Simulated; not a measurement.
# Polarity and tunnelling in Mg/AlN/TaN, part 3 of 7

Both polarities of the barrier in Mg/AlN/TaN, relaxed and compared. The lower electrode is Mg hcp(0001), the upper one TaN rock salt(111); the barrier is AlN zinc blende(111) (whole bilayers). In the first transport cell, after relaxation, the nearest pair of electrode and barrier is Mg–N at 2.44 Å, at a slant, at the lower face and Ta–Al at 3.14 Å, at a slant, at the upper one. All share a net of side 3.151 Å, which strains the lower electrode by -1.2 %, the upper one by +0.8 % and the barrier by +1.3 %, against typed lattice constants near PBE's. The first steps treat the bulk electrodes alone.

PBE DFT, plane waves, PAW files (the session's first sound run).

So far: Set-up; Layer spacing of the electrode, 2 atoms, electrode Mg hcp(0001); Layer spacing of the electrode, 6 atoms, electrode TaN rock salt(111).

### Step 4. Relaxing the interfaces, box 39.4 Å, polarity N face on the lower electrode

System of this step: Mg/AlN/TaN. The cell holds 16 atoms: 4 Mg, 6 N, 4 Al and 2 Ta. Cell: a = 3.151 Å, b = 3.151 Å, c = 39.358 Å, α = 90.0°, β = 90.0°, γ = 120.0°. Vacuum lies along c.

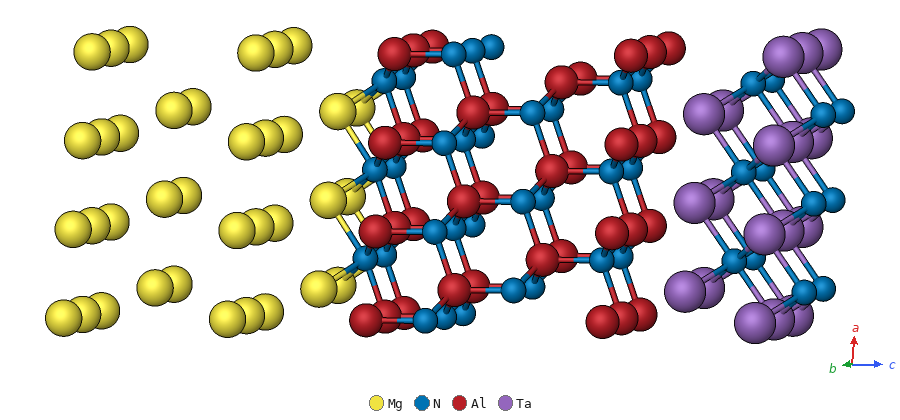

The cell of this step (magnesium yellow, nitrogen blue, aluminium red, tantalum purple). Bonds to atoms that aren't drawn are left out. 3×2×1 cells are drawn. Some periodic images of atoms are drawn too.

Tunnelling depends exponentially on distance, so the interfaces are relaxed first. A short slab in vacuum serves: only the barrier and the layers next to it are taken over, and later cells can add or drop layers in the barrier's middle. The dipole correction removes the field that unlike faces would set up across the vacuum.

input.yaml

```yaml
crystal:
  lattice:
    - [3.151, 0.0, 0.0]
    - [-1.5755, 2.7288460473, 0.0]
    - [0.0, 0.0, 39.3576997166]
  atoms:
    - { symbol: Mg, position: [0.0, 0.0, 0.2032639117] }
    - { symbol: Mg, position: [0.33333333, 0.66666667, 0.2697619035] }
    - { symbol: Mg, position: [0.0, 0.0, 0.3362598953] }
    - { symbol: Mg, position: [0.33333333, 0.66666667, 0.4027578872] }
    - { symbol: "N", position: [0.66666667, 0.33333333, 0.4328135048] }
    - { symbol: Al, position: [0.0, 0.0, 0.4488055059] }
    - { symbol: "N", position: [0.0, 0.0, 0.4967815091] }
    - { symbol: Al, position: [0.33333333, 0.66666667, 0.5127735102] }
    - { symbol: "N", position: [0.33333333, 0.66666667, 0.5607495134] }
    - { symbol: Al, position: [0.66666667, 0.33333333, 0.5767415145] }
    - { symbol: "N", position: [0.66666667, 0.33333333, 0.6247175177] }
    - { symbol: Al, position: [0.0, 0.0, 0.6407095188] }
    - { symbol: Ta, position: [0.33333333, 0.66666667, 0.7000359471] }
    - { symbol: "N", position: [0.66666667, 0.33333333, 0.7322693275] }
    - { symbol: Ta, position: [0.0, 0.0, 0.7645027079] }
    - { symbol: "N", position: [0.33333333, 0.66666667, 0.7967360883] }
kpoints:
  mp_grid: { grid: [8, 8, 1] }
scf:
  occupations: { method: fermi_dirac, width: 0.1 }
  max_iter: 150
hamiltonian:
  xc: pbe
efield:
  axis: 3
  dipole_correction: true
relax:
  f_tol: 0.04
  max_steps: 90
output:
  forces: true
```

The run is started by

```sh
dft run input.yaml --threads 4 --pin off --max-ram 10240MiB --backend cpu --events-out ev --progress --plain --runs-dir out
```

Numbers of over 12 decimals in the logs are rounded to 6 here.

The program printed:

```text
[...]
Crystal: 16 atoms, lattice volume = 338.421 Å³
Basis set: ecut = 420 eV, 6551 PW (Γ), exchange–correlation on 48×48×540 points (8 copies of the dense FFT grid, shifted against one another)
Bands: 70, of which v1, the nominal top of the filled ones, is band 54 counted from 1 (53 counted from 0)
Symmetry: 6 space group operations
[...]
k-points: 10 of 64 (time reversal used)
[...]
SCF iter   1: F=—  HF=-32023.915036 eV  |F-HF|=—  |Δ(HF+E_count)|=         —  Δρ=7.82e-3  dr2=1.52e1  ethr=1.77e-3  p=-0.121 e·Å  D=-6.47e-2 V/Å  ΔV_dip=2.55 eV  dr2_dipole=1.21e1  V_vac-E_F(+/−)=6.51/3.97 eV  ⟨swp⟩=12.8  Hψ=4084  notcnv=0  defer=12
efield: sawtooth ramp at fractional position 0.9500 (placed from the atoms, in the widest stretch of the axis that holds none; the zero of the levels goes with the place), width 0.1000; the density the first Hamiltonian is built on has a dipole p = -0.121 e·Å; the dipole correction subtracts the counter field D = -6.47e-2 V/Å, which shifts the + side's vacuum level by +2.55 eV against the − side's; the planar-averaged density in the ramp window peaks in size at 6.1e-5 e/Å³
[...]
SCF iter   2: F=—  HF=-32023.728137 eV  |F-HF|=—  |Δ(HF+E_count)|=   1.87e-1  Δρ=5.85e-3  dr2=1.65e0  ethr=1.77e-3  p=-0.197 e·Å  D=-1.05e-1 V/Å  ΔV_dip=4.15 eV  dr2_dipole=1.38e0  V_vac-E_F(+/−)=7.87/3.72 eV  ⟨swp⟩=2.8  Hψ=931  notcnv=0  defer=31
[...]
SCF iter   8: F=-32023.682048 eV  HF=-32023.682082 eV  |F-HF|=3.43e-5  |Δ(HF+E_count)|=   6.40e-6  Δρ=3.74e-5  dr2=2.45e-5  ethr=3.70e-8  p=-0.183 e·Å  D=-9.81e-2 V/Å  ΔV_dip=3.86 eV  dr2_dipole=1.25e-5  V_vac-E_F(+/−)=7.54/3.68 eV  ⟨swp⟩=4.3  Hψ=2792  notcnv=0
SCF 1 converged in 8 iterations: F = -32023.682048 eV  dr2 = 2.45e-5
[...]
relax step   1: F+E_penalty+E_count = -32023.68204762 eV  Δ(F+E_penalty+E_count) = +0.000e0 eV  max|allowed force component| = 4.922e0 eV/Å  Δτ_max = 0.0000 Å  (8 SCF iters, dr2 threshold 4.00e-5 eV, accepted)
[...]
SCF iter   1: F=—  HF=-32025.452015 eV  |F-HF|=—  |Δ(HF+E_count)|=         —  Δρ=1.39e-2  dr2=1.42e0  ethr=1.30e-3  p=-0.183 e·Å  D=-9.81e-2 V/Å  ΔV_dip=3.86 eV  dr2_dipole=1.03e0  V_vac-E_F(+/−)=7.48/3.62 eV  ⟨swp⟩=1.2  Hψ=2884  notcnv=0  defer=21
efield: sawtooth ramp at fractional position 0.9500 (handed on by an earlier solve), width 0.1000; the density the first Hamiltonian is built on has a dipole p = -0.183 e·Å; the dipole correction subtracts the counter field D = -9.81e-2 V/Å, which shifts the + side's vacuum level by +3.86 eV against the − side's; the planar-averaged density in the ramp window peaks in size at 1.0e-5 e/Å³
[...]
SCF iter   2: F=—  HF=-32025.352030 eV  |F-HF|=—  |Δ(HF+E_count)|=   1.00e-1  Δρ=1.08e-2  dr2=3.99e-1  ethr=1.30e-3  p=-0.067 e·Å  D=-3.58e-2 V/Å  ΔV_dip=1.41 eV  dr2_dipole=3.09e-2  V_vac-E_F(+/−)=5.07/3.66 eV  ⟨swp⟩=3.8  Hψ=1403  notcnv=0  defer=23
[...]
SCF iter   6: F=-32025.229439 eV  HF=-32025.229487 eV  |F-HF|=4.83e-5  |Δ(HF+E_count)|=   8.32e-6  Δρ=7.69e-5  dr2=5.97e-5  ethr=9.26e-8  p=-0.113 e·Å  D=-6.06e-2 V/Å  ΔV_dip=2.39 eV  dr2_dipole=2.83e-6  V_vac-E_F(+/−)=6.05/3.66 eV  ⟨swp⟩=3.8  Hψ=2594  notcnv=0
WARN: efield: at this solve's end the planar-averaged density reaches 1.04e-5 e/Å³ inside the ramp window [0.9246, 0.0754] (bound 1e-5 e/Å³); the window's nearer edge stands 5.04 Å from this solve's nearest atom along the axis. Its work functions, free energy, forces, stress, dipole, levels and responses can be off, and this figure does not tell by how much. A short vacuum, a low `basis.ecutwfc` or `basis.ecutrho_ratio` and negative occupations (`scf.occupations.method`) can put density there. See the manual's quickstart, § The vacuum guard
SCF 2 converged in 6 iterations: F = -32025.229439 eV  dr2 = 5.97e-5
relax step   2: F+E_penalty+E_count = -32025.22943857 eV  Δ(F+E_penalty+E_count) = -1.547e0 eV  max|allowed force component| = 2.245e0 eV/Å  Δτ_max = 0.1952 Å  (6 SCF iters, dr2 threshold 1.00e-4 eV, accepted)
[...]
SCF iter   1: F=—  HF=-32025.601364 eV  |F-HF|=—  |Δ(HF+E_count)|=         —  Δρ=4.96e-3  dr2=6.38e-1  ethr=5.87e-4  p=-0.113 e·Å  D=-6.06e-2 V/Å  ΔV_dip=2.39 eV  dr2_dipole=5.65e-1  V_vac-E_F(+/−)=6.03/3.65 eV  ⟨swp⟩=1.2  Hψ=2702  notcnv=0  defer=24
efield: sawtooth ramp at fractional position 0.9479 (placed anew in the vacuum of the place that an earlier solve handed on: the zero of the levels moves with the ramp), width 0.1000; the density the first Hamiltonian is built on has a dipole p = -0.113 e·Å; the dipole correction subtracts the counter field D = -6.06e-2 V/Å, which shifts the + side's vacuum level by +2.39 eV against the − side's; the planar-averaged density in the ramp window peaks in size at 7.2e-6 e/Å³
[...]
SCF iter   2: F=—  HF=-32025.586699 eV  |F-HF|=—  |Δ(HF+E_count)|=   1.47e-2  Δρ=2.53e-3  dr2=3.43e-2  ethr=5.87e-4  p=-0.088 e·Å  D=-4.70e-2 V/Å  ΔV_dip=1.85 eV  dr2_dipole=9.03e-3  V_vac-E_F(+/−)=5.51/3.66 eV  ⟨swp⟩=2.0  Hψ=1028  notcnv=0  defer=24
[...]
SCF iter   6: F=-32025.582519 eV  HF=-32025.582557 eV  |F-HF|=3.81e-5  |Δ(HF+E_count)|=   3.48e-5  Δρ=5.02e-5  dr2=3.65e-5  ethr=9.26e-8  p=-0.093 e·Å  D=-4.98e-2 V/Å  ΔV_dip=1.96 eV  dr2_dipole=6.88e-6  V_vac-E_F(+/−)=5.63/3.67 eV  ⟨swp⟩=3.4  Hψ=2604  notcnv=0
SCF 3 converged in 6 iterations: F = -32025.582519 eV  dr2 = 3.65e-5
[...]
relax step   3: F+E_penalty+E_count = -32025.58251872 eV  Δ(F+E_penalty+E_count) = -3.531e-1 eV  max|allowed force component| = 7.135e-1 eV/Å  Δτ_max = 0.1955 Å  (6 SCF iters, dr2 threshold 1.00e-4 eV, accepted)
[...]
relax step   4: F+E_penalty+E_count = -32025.69489751 eV  Δ(F+E_penalty+E_count) = -1.124e-1 eV  max|allowed force component| = 3.921e-1 eV/Å  Δτ_max = 0.2000 Å  (6 SCF iters, dr2 threshold 5.14e-5 eV, accepted)
[...]
relax step   5: F+E_penalty+E_count = -32025.71236079 eV  Δ(F+E_penalty+E_count) = -1.746e-2 eV  max|allowed force component| = 2.279e-1 eV/Å  Δτ_max = 0.0948 Å  (7 SCF iters, dr2 threshold 1.55e-5 eV, accepted)
[...]
relax step   6: F+E_penalty+E_count = -32025.71439252 eV  Δ(F+E_penalty+E_count) = -2.032e-3 eV  max|allowed force component| = 2.936e-2 eV/Å  Δτ_max = 0.0088 Å  (5 SCF iters, dr2 threshold 1.57e-5 eV, accepted)
[...]
SCF iter   5: F=-32025.714400 eV  HF=-32025.714400 eV  |F-HF|=2.88e-8  |Δ(HF+E_count)|=   3.01e-8  Δρ=2.30e-6  dr2=3.47e-8  ethr=9.26e-11  p=-0.099 e·Å  D=-5.31e-2 V/Å  ΔV_dip=2.09 eV  dr2_dipole=6.88e-9  V_vac-E_F(+/−)=5.74/3.65 eV  ⟨swp⟩=3.9  Hψ=2711  notcnv=0
[...]
SCF 7 converged in 5 iterations: F = -32025.714400 eV  dr2 = 3.47e-8
relax step   7: F+E_penalty+E_count = -32025.71439967 eV  Δ(F+E_penalty+E_count) = -7.148e-6 eV  max|allowed force component| = 3.150e-2 eV/Å  Δτ_max = 0.0000 Å  (5 SCF iters, accepted)
SCF converged after 5 iterations
Free energy (F): -32025.714400 eV
[...]
Internal energy: -32025.541759 eV  (E = F + TS)
E sigma→0 (E₀):  -32025.628079 eV
Entropy (-TS):   -0.172641 eV (-10.790 meV/atom)
Fermi energy:    4.808312 eV
Dipole field:    D = -0.052973 V/Å  (p = -0.099071 e·Å, saw-weighted, corrected)
Work function:   Φ+ = 5.7344 eV   Φ− = 3.6495 eV
Levels:          The Fermi level and band energies are counted from a zero that moves with the ramp; work functions are not
Vacuum region:   at the solve's end the planar-averaged density reaches 1.46e-5 e/Å³ inside the ramp window [0.9225, 0.0733] (bound 1e-5 e/Å³); by the running means of the window's planes the mean density over a ramp is at most 1.42e-5 e/Å³, which is held to the bound (the quickstart, § The vacuum guard, A window that rings)
[...]
--- Forces (eV/Å), atoms counted from 1 ---
  atom   1  Mg     0.00000000    -0.00000000     0.00074908
  atom   2  Mg     0.00000000     0.00000000    -0.00008848
  atom   3  Mg    -0.00000000    -0.00000000    -0.00225438
  atom   4  Mg     0.00000000     0.00000000     0.00693086
  atom   5  N      0.00000000    -0.00000000    -0.00735298
  atom   6  Al     0.00000000    -0.00000000     0.01192024
  atom   7  N      0.00000000     0.00000000    -0.00719340
  atom   8  Al     0.00000000    -0.00000000    -0.00324988
  atom   9  N      0.00000000     0.00000000     0.00590312
  atom  10  Al     0.00000000    -0.00000000    -0.02698766
  atom  11  N      0.00000000     0.00000000     0.03149995
  atom  12  Al     0.00000000    -0.00000000    -0.01099799
  atom  13  Ta     0.00000000     0.00000000     0.00615864
  atom  14  N      0.00000000    -0.00000000    -0.00040190
  atom  15  Ta     0.00000000     0.00000000    -0.00319724
  atom  16  N      0.00000000     0.00000000    -0.00141375
  max |Σ_I F_I| component: 2.42e-5 eV/Å
--- Relaxed structure (7 steps of the walk, 7 accepted, 0 SCFs on fresh bases) ---
  F+E_penalty+E_count = -32025.71439967 eV   max|allowed force component| = 3.150e-2 eV/Å
  atoms:
    - { symbol: Mg, position: [-2.043684104060889e-17, -3.335654705311748e-17, 0.196020] }
    - { symbol: Mg, position: [0.333333, 0.666667, 0.262199] }
    - { symbol: Mg, position: [-2.1122337071209626e-17, -3.4727539114318946e-17, 0.326448] }
    - { symbol: Mg, position: [0.333333, 0.666667, 0.389865] }
    - { symbol: N, position: [0.666667, 0.333333, 0.431242] }
    - { symbol: Al, position: [-1.8344278476121952e-17, -2.91714219241436e-17, 0.449403] }
    - { symbol: N, position: [-1.8385545026101687e-17, -2.925395502410307e-17, 0.497224] }
    - { symbol: Al, position: [0.333333, 0.666667, 0.513833] }
    - { symbol: N, position: [0.333333, 0.666667, 0.561679] }
    - { symbol: Al, position: [0.666667, 0.333333, 0.578302] }
    - { symbol: N, position: [0.666667, 0.333333, 0.626182] }
    - { symbol: Al, position: [-1.757231114818386e-17, -2.7627487268267414e-17, 0.644200] }
    - { symbol: Ta, position: [0.333333, 0.666667, 0.709312] }
    - { symbol: N, position: [0.666667, 0.333333, 0.740745] }
    - { symbol: Ta, position: [-1.5675665365647396e-17, -2.3834195703194487e-17, 0.775100] }
    - { symbol: N, position: [0.333333, 0.666667, 0.797927] }
```

It took 31 s on 4 threads of Arm Neoverse V1, shared host; peak memory 0.88 GiB; 2 min of CPU time.

The steps of the relaxation:

```csv
step,energy less that of the first step (eV),largest force component (eV/Å)
1,0.0000,4.9218
2,-1.5474,2.2447
3,-1.9005,0.7135
4,-2.0129,0.3921
5,-2.0303,0.2279
6,-2.0323,0.0294
7,-2.0324,0.0315
```

Forces are held to the 6 operations that the run works with; a distortion that breaks them can't arise in this run.

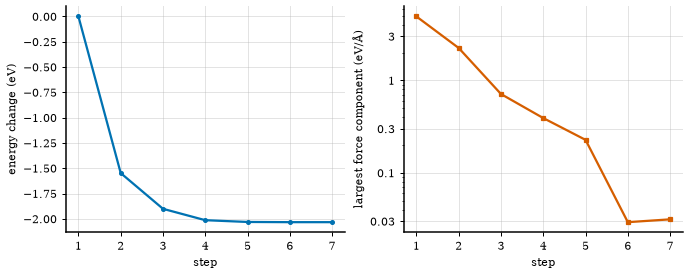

Energy and largest force along the relaxation.

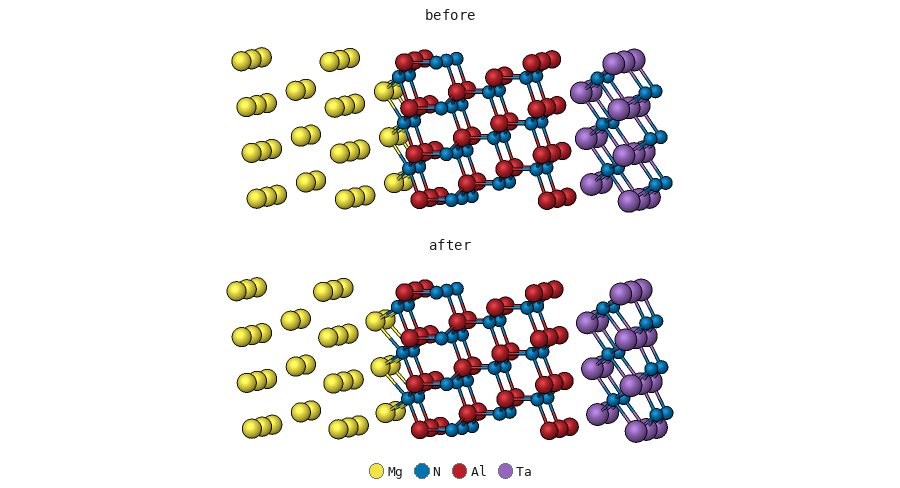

The structure before and after the relaxation, drawn at the same scale. Bonds to atoms that aren't drawn are left out.

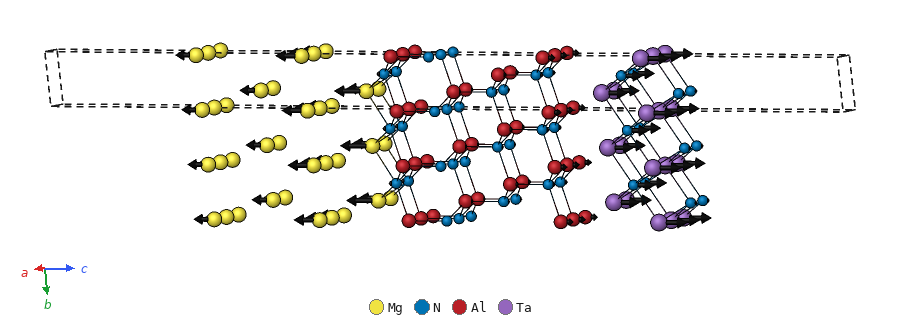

Displacements in the relaxation, exaggerated; the longest in the cell stands for 0.51 Å. Bonds to atoms that aren't drawn are left out. 2×3×1 cells are drawn. Some periodic images of atoms are drawn too.

The atoms that moved most (Å):

```csv
atom,dx,dy,dz,length
Mg4,0.000,0.000,-0.507,0.507
Ta15,0.000,0.000,0.417,0.417
Mg3,0.000,0.000,-0.386,0.386
Ta13,0.000,0.000,0.365,0.365
N14,0.000,0.000,0.334,0.334
Mg2,0.000,0.000,-0.298,0.298
Mg1,0.000,0.000,-0.285,0.285
Al12,0.000,0.000,0.137,0.137
```

Final coordinates:

```cif
data_structure
_symmetry_space_group_name_H-M 'P 1'
_symmetry_Int_Tables_number 1
_cell_length_a 3.1510
_cell_length_b 3.1510
_cell_length_c 39.3577
_cell_angle_alpha 90.000
_cell_angle_beta 90.000
_cell_angle_gamma 120.000
_cell_volume 338.42
loop_
_atom_site_label
_atom_site_type_symbol
_atom_site_fract_x
_atom_site_fract_y
_atom_site_fract_z
_atom_site_occupancy
Mg1 Mg 0.00000 0.00000 0.19602 1
Mg2 Mg 0.33333 0.66667 0.26220 1
Mg3 Mg 0.00000 0.00000 0.32645 1
Mg4 Mg 0.33333 0.66667 0.38986 1
N5 N 0.66667 0.33333 0.43124 1
Al6 Al 0.00000 0.00000 0.44940 1
N7 N 0.00000 0.00000 0.49722 1
Al8 Al 0.33333 0.66667 0.51383 1
N9 N 0.33333 0.66667 0.56168 1
Al10 Al 0.66667 0.33333 0.57830 1
N11 N 0.66667 0.33333 0.62618 1
Al12 Al 0.00000 0.00000 0.64420 1
Ta13 Ta 0.33333 0.66667 0.70931 1
N14 N 0.66667 0.33333 0.74075 1
Ta15 Ta 0.00000 0.00000 0.77510 1
N16 N 0.33333 0.66667 0.79793 1
```

This step gave:

```
free energy  : -32025.7144 eV
Fermi energy : 4.808 eV
```

The largest force component on a free atom ends at 0.031 eV/Å. At one or more of this run's solves the program warned of density in the dipole ramp over its bound, where dipole, forces and levels can be off.

[end of part 3 of 7]

[Logs are printed without paths, hosts, clocks, repeated set-up lines and the standing remarks that a program may print on its own settings, such as how far it seeks lower states.]

[Hosts, paths, dates, database ids (printed as entryN), source tags and the programs' standing remarks are cut or masked in the printed files.]
